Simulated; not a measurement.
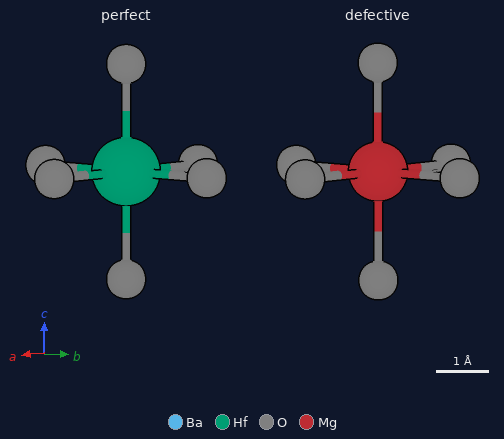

Left: perfect BaHfO$_{3}$. Right: the same region with one point defect, after relaxing the atoms in a supercell of 40 sites. A ball-and-stick model of the atoms within 3.3 Å of one point, seen from a free direction.

These are results of DFT, PBEsol, PAW, plane waves, not measurements. Settings: plane-wave cutoff 420 eV; k-point mesh 1 × 1 × 1; mesh shifted by (0.25, 0.25, 0.25); no spin polarisation. Fermi-Dirac smearing of 0.01 eV. The axes drawn are those of the host's conventional cell.

> Which defect is it?

A hafnium atom is replaced by magnesium.

The charge state of the cell is 0.

> How does the lattice respond?

In the host the Hf atom has 6 O at 2.08 Å; the Mg atom ends with 6 O at 2.10 Å. Of the host's atoms, a barium atom moves furthest from its site, by 0.08 Å.

Limits of the set-up: the periodic images lie only 8.3 Å apart, so the values are limited by the cell's size.

Cost: the PBEsol relaxation behind this (40 atoms in its input) took 15 s of wall time on 8 threads of AMD EPYC 9R45. Command: `dft run in.yaml --threads 8 --pin off --max-ram 13300MiB --runs-dir r --events-out ev --progress --plain`. The machine was shared, so the time is rough. The program was a development build.
